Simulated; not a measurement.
## Geometry relaxation, with input and output: MgZn3O4 (part 2 of 2)

Continued. System: MgZn3O4 (P1, 8 atoms in the cell). Method: DFT, PBEsol, plane waves, PAW, no spin polarisation; cutoff 420 eV, 4×4×6 k-mesh, Fermi–Dirac smearing of 0.05 eV. The structure was built on a prototype by a generator; it need not be a known phase.

Geometry of the input (Å; fractional positions):
```
3.0665  -4.2131  0.0430
3.0478  4.1998  -0.0100
0.0166  -0.0188  3.0426
Mg 0.4987  0.4944  0.0039
Zn 0.0066  0.5043  0.5123
Zn 0.4991  0.0032  0.4964
Zn -0.0019  -0.0040  0.0095
O  0.2393  0.7432  -0.0089
O  0.7417  0.7501  0.4941
O  0.2571  0.2582  0.4864
O  0.7598  0.2554  0.0009
```

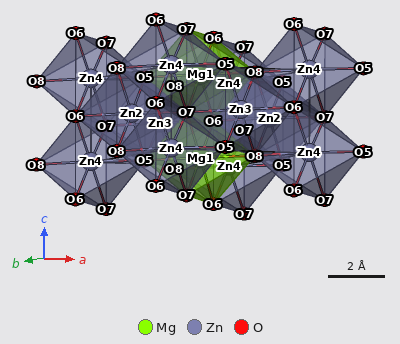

**Figure 1.** The geometry at step 3 of the log (polyhedral view of the cell of the calculation, seen at an oblique angle; polyhedra are completed across the faces of the cell; atoms are numbered from 1 in the order of the input).

## Log, continued
```
relax step   6: F+E_penalty+E_count = -14001.61332606 eV  Δ(F+E_penalty+E_count) = -3.280e-4 eV  max|allowed force component| = 1.655e-3 eV/Å  Δτ_max = 0.0013 Å  P = -0.001 GPa  Ω = 76.934 Å³  energy of the carried Pulay correction = +2.319e-4 eV  (6 SCF iters, dr2 threshold 1.24e-7 eV, accepted)
iter 1 solved again at ethr=3.29e-8 eV; its pass at ethr=3.10e-3 eV (dr2=2.30e-5 eV) is discarded
SCF iter   1: F=—  HF=-14001.613254 eV  |F-HF|=—  |Δ(HF+E_count)|=         —  Δρ=1.25e-5  dr2=1.86e-8  ethr=3.29e-8  ⟨swp⟩=3.1  Hψ=16195  notcnv=0
preconditioner: auto → Resta (q_TF=auto, 2.686 Å⁻¹)  ε∞=6.8  [insulator: Δε(μ)=1.303 eV  Ē_g=13.824 eV  σ=0.050 eV  W_gap=1.00  n_scr=30 (ndim 8)  ℏωp=33.3 eV  f_vac=0.000  D(μ)=0.00/eV (n_scr^D=0)  ε∞_Penn≈6.8]
SCF iter   2: F=—  HF=-14001.613244 eV  |F-HF|=—  |Δ(HF+E_count)|=   9.21e-6  Δρ=6.72e-6  dr2=5.17e-9  ethr=2.66e-11  ⟨swp⟩=3.0  Hψ=4210  notcnv=0
SCF iter   3: F=—  HF=-14001.613244 eV  |F-HF|=—  |Δ(HF+E_count)|=   1.09e-8  Δρ=1.34e-6  dr2=5.37e-10  ethr=7.38e-12  ⟨swp⟩=2.0  Hψ=3911  notcnv=0
SCF iter   4: F=—  HF=-14001.613244 eV  |F-HF|=—  |Δ(HF+E_count)|=  2.67e-10  Δρ=3.52e-7  dr2=1.29e-10  ethr=1.00e-12  ⟨swp⟩=2.0  Hψ=3933  notcnv=0
iter 5 did not close the SCF: its close was put off for the readings that it lacked (scf_convergence_deferred on its scf_iter line)
SCF iter   5: F=-14001.613244 eV  HF=-14001.613244 eV  |F-HF|=7.64e-11  |Δ(HF+E_count)|=  2.00e-11  Δρ=2.43e-7  dr2=5.39e-11  ethr=1.00e-12  ⟨swp⟩=2.3  Hψ=3191  notcnv=0
SCF iter   6: F=-14001.613244 eV  HF=-14001.613244 eV  |F-HF|=3.64e-12  |Δ(HF+E_count)|=  2.91e-11  Δρ=7.42e-8  dr2=6.59e-12  ethr=1.00e-12  ⟨swp⟩=3.1  Hψ=8125  notcnv=0
SCF 7 converged in 6 iterations: F = -14001.613244 eV  dr2 = 6.59e-12
relax step   7: F+E_penalty+E_count = -14001.61324438 eV  Δ(F+E_penalty+E_count) = +8.167e-5 eV  max|allowed force component| = 1.760e-3 eV/Å  Δτ_max = 0.0000 Å  P = -0.003 GPa  Ω = 76.934 Å³  stress off target by 1.45e-2 GPa  SCF on the basis re-selected at this cell (its energy is not comparable with the rows above)  (6 SCF iters)
```

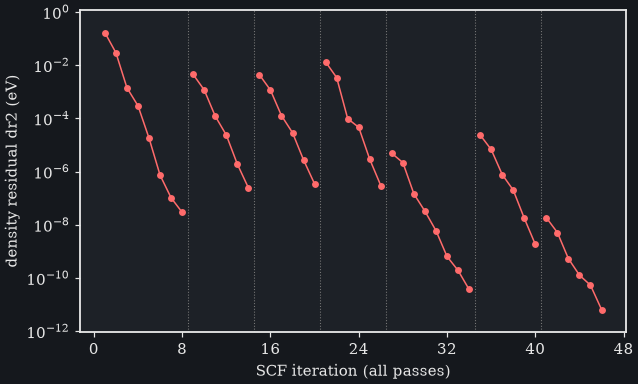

**Figure 2.** Convergence of the self-consistent field: density residual dr2 against the SCF iteration. The dotted lines part the SCF passes of the relaxation: geometry steps, rejected trials and re-solves on a re-selected basis. The 7 passes take 6 to 8 iterations each, 46 in all.

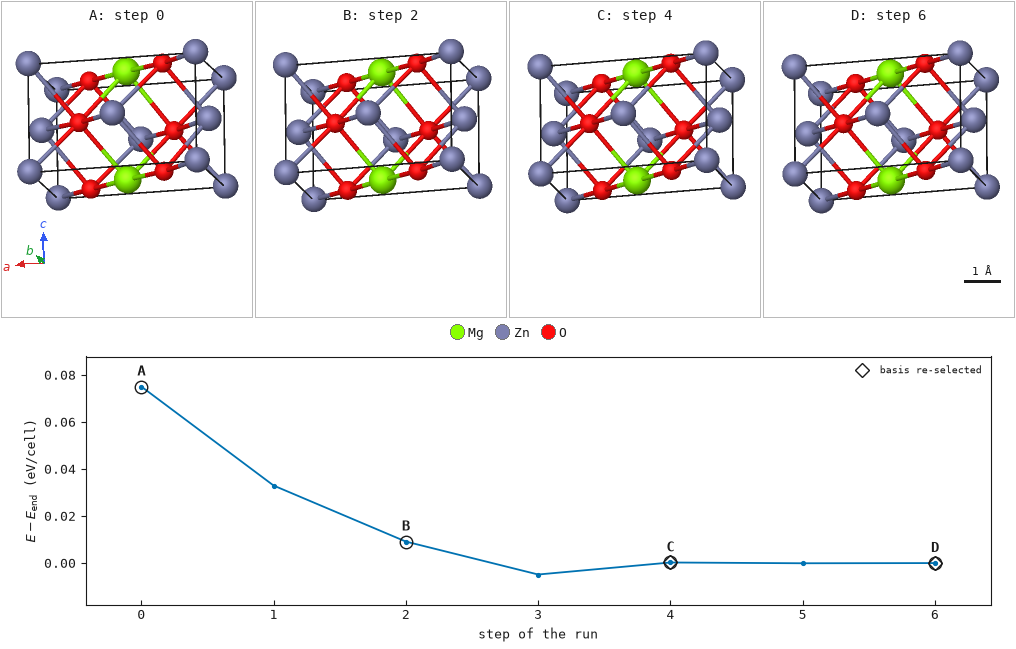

**Figure 3.** Frames of the relaxation (ball-and-stick view of the cell of the calculation, seen at an oblique angle) above the curves, on which the letters mark them (the first geometry is step 0 here and step 1 in the log).

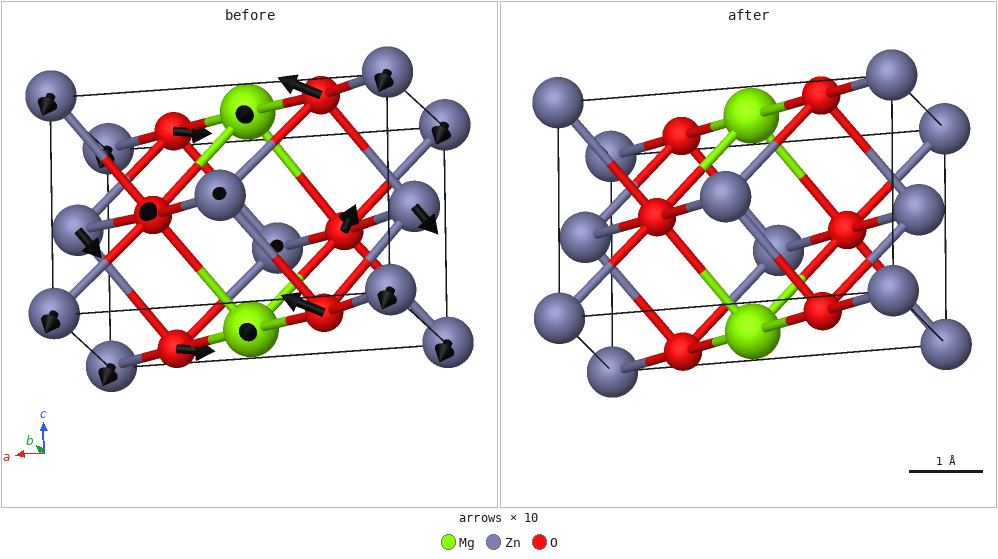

**Figure 4.** Before (left) and after (right) the relaxation, at one scale (ball-and-stick view of the cell of the calculation, seen at an oblique angle). The black arrows give the displacements (without the part carried along by the change of the cell), magnified 10 times. The largest move relative to the cell is that of O5, 0.065 Å. By element the largest moves are O 0.065 Å, Zn 0.051 Å, Mg 0.034 Å. The drawn cell changes as follows: a 5.211 → 5.204 Å (−0.1 %), b 5.189 → 5.203 Å (+0.3 %), c 3.043 → 3.014 Å (−1.0 %), α 90.2° → 90.0°, β 89.1° → 90.0°, γ 108.0° → 109.5°; the volume changes by −1.7 %. Among the contacts that change: Zn3–O5 2.223 → 2.128 Å, Zn4–O7 2.240 → 2.145 Å, Zn3–O8 2.207 → 2.128 Å, Zn2–O5 2.061 → 2.128 Å. Among the angles that change: Mg1–O7–Zn4 175.1° → 179.1°, Zn2–O5–Zn3 175.6° → 179.4°, Mg1–O8–Zn4 176.3° → 180.0°. The space group (tolerance 0.01 Å) goes from P1 (No. 1) to Cmmm (No. 65). The energy falls by 75.1 meV per cell of the calculation in 4 geometry steps. The largest force component goes from 0.49 to 0.0018 eV/Å. The pressure goes from −2.23 to 0.00 GPa. The energy change given includes the shifts at the re-selections in mid-walk, which come without any move. A last SCF at the same geometry on a re-selected plane-wave basis shifts the energy by +0.1 meV per cell of the calculation. (Atoms are counted from 1 in the order of the input.)

```
basis re-selected at this cell: Δ(F+E_penalty+E_count) = +8.167e-5 eV, ΔP = -0.002 GPa vs the last step (what re-selecting the basis moved, of the pressure what is left beyond the Pulay correction that the steps carried, after the strain that the cell walked since its last selection, with what the two solves' SCF thresholds leave and, on support functions, any second-order correction that the steps lacked; it is no measure of the basis error at this ecutwfc). This SCF's stress stands 1.45e-2 GPa from its target on what of the cell is left free (relax.cell.stress_tol is 5.00e-2 GPa) and its largest allowed force component is 1.76e-3 eV/Å (relax.f_tol is 1.00e-2 eV/Å): within both
SCF converged after 6 iterations
Free energy (F): -14001.613244 eV
Harris-Foulkes:  -14001.613244 eV  (|F-HF|=3.64e-12)
Internal energy: -14001.613244 eV  (E = F + TS)
E sigma→0 (E₀):  -14001.613244 eV
Entropy (-TS):   -0.000000 eV (-0.000 meV/atom)
Fermi energy:    10.554441 eV
--- Per-component energies (eV) ---
  E_band       = -51.776603
  E_kinetic    = 1173.611670
  E_local      = -6720.120848  (includes V_loc(G=0)·N_el)
  E_nonlocal   = 2156.842037
  E_hartree    = 2648.024671
  E_xc         = -727.147260
  E_vxc        = -569.404453  (∫ρ·V_xc dr)
  E_paw        = -6281.593465  (= ΣΔE_a)
  E_vpaw       = -1388.763099  (= ΣTr[D̂ρ^β])
  E_aug_tail   = 0.008745  (compensation charges beyond the density's cutoff)
  E_ewald      = -6253.830874
  E_core_change = 2.592079  (= ΣΔE_core)
  E_smearing   = -0.000000  (= −TS)
  E_closure    = -0.000000  (closes the sum)
  Σ components = -14001.613244   (vs F -14001.613244, Δ=0.00e0)
--- Forces (eV/Å), atoms counted from 1 ---
  atom   1  Mg     0.00007496    -0.00008404    -0.00012655
  atom   2  Zn    -0.00008578    -0.00008378    -0.00000106
  atom   3  Zn    -0.00012447    -0.00004176     0.00001809
  atom   4  Zn     0.00003121    -0.00013907    -0.00026815
  atom   5  O      0.00010616    -0.00028545    -0.00004254
  atom   6  O     -0.00173700     0.00000546    -0.00014039
  atom   7  O      0.00176043     0.00015444     0.00030191
  atom   8  O     -0.00002526     0.00047427     0.00025892
  max |Σ_I F_I| component: 2.59e-7 eV/Å
--- Stress (GPa, compression-positive) ---
       -0.003914       0.004147      -0.000541
        0.004147       0.007511       0.003124
       -0.000541       0.003124      -0.013924
  P = ⅓ Tr σ = -0.0034 GPa (-0.034 kbar)
--- Relaxed structure (5 steps of the walk, 5 accepted, 2 SCFs on fresh bases) ---
  F+E_penalty+E_count = -14001.61324438 eV   max|allowed force component| = 1.760e-3 eV/Å   (the final SCF, on the basis selected at the relaxed cell)
  cell:  # Å, volume = 76.9343 Å³
    - [3.0046434928036696, -4.248542894926227, 7.133741789381448e-5]
    - [3.0044602475776343, 4.248409540656272, -7.497039170071586e-5]
    - [-1.790424686905212e-6, -5.235489764721102e-5, 3.013541535854757]
  atoms:
    - { symbol: Mg, position: [0.5000440494481082, 0.5006067041893657, -0.0006572207462537151] }
    - { symbol: Zn, position: [4.920287501797061e-5, 0.5006146817797046, 0.4993388674698775] }
    - { symbol: Zn, position: [0.5000494150386555, 0.000611818253074665, 0.49933740659551545] }
    - { symbol: Zn, position: [4.3695478052012175e-5, 0.0006100616919337087, -0.0006369210575727107] }
    - { symbol: O, position: [0.25133953160700817, 0.7493065320905715, -0.0006469925896479577] }
    - { symbol: O, position: [0.7459602877019594, 0.7465272111545023, 0.49935405359908414] }
    - { symbol: O, position: [0.25413425565773234, 0.25468301399063137, 0.4993203081973451] }
    - { symbol: O, position: [0.7487577561934659, 0.25190605155021634, -0.0006907441683485083] }
```

## Trajectory as extended XYZ (Å, eV, eV/Å), 7 frames, from step=1 to step=7
```
8
Lattice="3.0665 -4.2131 0.0430 3.0478 4.1998 -0.0100 0.0166 -0.0188 3.0426" Properties=species:S:1:pos:R:3:forces:R:3 step=1 energy=-14001.53818 pressure_GPa=-2.23
Mg    3.0363   -0.0247    0.0285    0.3149   0.1104  -0.2008
Zn    1.5658    2.0808    1.5540   -0.3081   0.1147  -0.1887
Zn    1.5485   -2.0987    1.5319    0.0591  -0.1637   0.0544
Zn   -0.0177   -0.0089    0.0289    0.0016   0.1943  -0.0887
O     2.9988    2.1134   -0.0243    0.4949  -0.0639   0.1044
O     4.5688    0.0158    1.5278   -0.1939   0.0358   0.0921
O     1.5833   -0.0078    1.4884   -0.0483  -0.3896   0.2401
O     3.1082   -2.1285    0.0330   -0.3202   0.1621  -0.0128
8
Lattice="3.0345 -4.2007 0.0092 3.0363 4.2025 0.0176 0.0134 0.0034 3.0427" Properties=species:S:1:pos:R:3:forces:R:3 step=2 energy=-14001.58027 pressure_GPa=-0.98
Mg    3.0240   -0.0094    0.0232    0.1768   0.0688  -0.1725
Zn    1.5489    2.0907    1.5616   -0.1905   0.0912  -0.1577
Zn    1.5324   -2.0924    1.5170   -0.0024  -0.0192   0.0495
Zn   -0.0177    0.0011    0.0282    0.0771   0.0617  -0.0942
O     2.9972    2.1226   -0.0108    0.3013  -0.1154   0.0877
O     4.5317    0.0349    1.5257   -0.1314  -0.0166   0.0845
O     1.5727   -0.0086    1.4939   -0.0830  -0.1275   0.2004
O     3.0657   -2.1076    0.0110   -0.1480   0.0570   0.0021
8
Lattice="3.0219 -4.2049 0.0038 3.0202 4.2040 0.0105 0.0071 0.0027 3.0274" Properties=species:S:1:pos:R:3:forces:R:3 step=3 energy=-14001.60410 pressure_GPa=0.42
Mg    3.0188   -0.0042    0.0111    0.0521   0.0468  -0.1041
Zn    1.5254    2.0925    1.5389   -0.0567   0.0669  -0.1054
Zn    1.5230   -2.1003    1.5121   -0.0532   0.0460   0.0144
Zn   -0.0120    0.0058    0.0242    0.0849  -0.0294  -0.0840
O     3.0037    2.1182   -0.0137    0.0566  -0.0985   0.0795
O     4.5026    0.0294    1.5125   -0.0299  -0.1044   0.0589
O     1.5596   -0.0183    1.4955   -0.0860   0.0812   0.1186
O     3.0355   -2.1016    0.0011    0.0324  -0.0084   0.0218
8
Lattice="3.0078 -4.2453 0.0019 3.0060 4.2440 -0.0001 0.0009 -0.0007 3.0156" Properties=species:S:1:pos:R:3:forces:R:3 step=4 energy=-14001.61811 pressure_GPa=-0.01
Mg    3.0088    0.0017   -0.0013    0.0019  -0.0001  -0.0007
Zn    1.5056    2.1240    1.5061   -0.0018   0.0003  -0.0015
Zn    1.5064   -2.1205    1.5072   -0.0008  -0.0008  -0.0016
Zn    0.0019    0.0025   -0.0010    0.0008  -0.0004  -0.0043
O     3.0076    2.1127   -0.0013    0.0034   0.0079  -0.0002
O     4.4882    0.0019    1.5063   -0.0007  -0.0018   0.0034
O     1.5308    0.0008    1.5061   -0.0029   0.0026   0.0030
O     3.0097   -2.1093   -0.0012    0.0003  -0.0074   0.0014
8
Lattice="3.0078 -4.2453 0.0019 3.0060 4.2440 -0.0001 0.0009 -0.0007 3.0156" Properties=species:S:1:pos:R:3:forces:R:3 step=5 energy=-14001.61300 pressure_GPa=-0.11
Mg    3.0088    0.0017   -0.0013    0.0015  -0.0003  -0.0006
Zn    1.5056    2.1240    1.5061   -0.0016   0.0003  -0.0013
Zn    1.5064   -2.1205    1.5072   -0.0007  -0.0009  -0.0016
Zn    0.0019    0.0025   -0.0010    0.0005  -0.0004  -0.0041
O     3.0076    2.1127   -0.0013    0.0034   0.0085  -0.0002
O     4.4882    0.0019    1.5063   -0.0018  -0.0018   0.0030
O     1.5308    0.0008    1.5061   -0.0015   0.0025   0.0034
O     3.0097   -2.1093   -0.0012    0.0003  -0.0080   0.0014
8
Lattice="3.0046 -4.2485 0.0001 3.0045 4.2484 -0.0001 -0.0000 -0.0001 3.0135" Properties=species:S:1:pos:R:3:forces:R:3 step=6 energy=-14001.61333 pressure_GPa=-0.00
Mg    3.0065    0.0023   -0.0020    0.0001  -0.0001  -0.0001
Zn    1.5042    2.1266    1.5047   -0.0001  -0.0001   0.0000
Zn    1.5043   -2.1219    1.5048   -0.0001   0.0000   0.0000
Zn    0.0020    0.0024   -0.0019    0.0000  -0.0001  -0.0003
O     3.0064    2.1155   -0.0020    0.0001  -0.0004   0.0000
O     4.4843    0.0023    1.5048   -0.0016   0.0000  -0.0001
O     1.5288    0.0023    1.5047    0.0017   0.0002   0.0003
O     3.0066   -2.1109   -0.0020    0.0000   0.0006   0.0003
8
Lattice="3.0046 -4.2485 0.0001 3.0045 4.2484 -0.0001 -0.0000 -0.0001 3.0135" Properties=species:S:1:pos:R:3:forces:R:3 step=7 energy=-14001.61324 pressure_GPa=-0.00
Mg    3.0065    0.0023   -0.0020    0.0001  -0.0001  -0.0001
Zn    1.5042    2.1266    1.5047   -0.0001  -0.0001   0.0000
Zn    1.5043   -2.1219    1.5048   -0.0001   0.0000   0.0000
Zn    0.0020    0.0024   -0.0019    0.0000  -0.0001  -0.0003
O     3.0064    2.1155   -0.0020    0.0001  -0.0003   0.0000
O     4.4843    0.0023    1.5048   -0.0017   0.0000  -0.0001
O     1.5288    0.0023    1.5047    0.0018   0.0002   0.0003
O     3.0066   -2.1109   -0.0020    0.0000   0.0005   0.0003
```

## Key numbers

- outcome: converged
- space group (tolerance 0.01 Å): P1 (1) → Cmmm (65)
- electrons treated: 70
- free energy: −14001.6132 eV
- Fermi energy: 10.554 eV
- pressure: 0.00 GPa
- final volume: 76.93 Å³
- largest force (length of the vector) at the end: 0.002 eV/Å
- final cell: a = 5.204 Å, b = 5.203 Å, c = 3.014 Å, α = 90.00°, β = 90.00°, γ = 109.46°
- wall time: 19 s (CPU time 72 s)
- peak memory: 0.52 GiB

Hardware used: 4 threads of Intel Xeon Platinum 8488C (Sapphire Rapids). The host was shared with other jobs. The program was a development build.
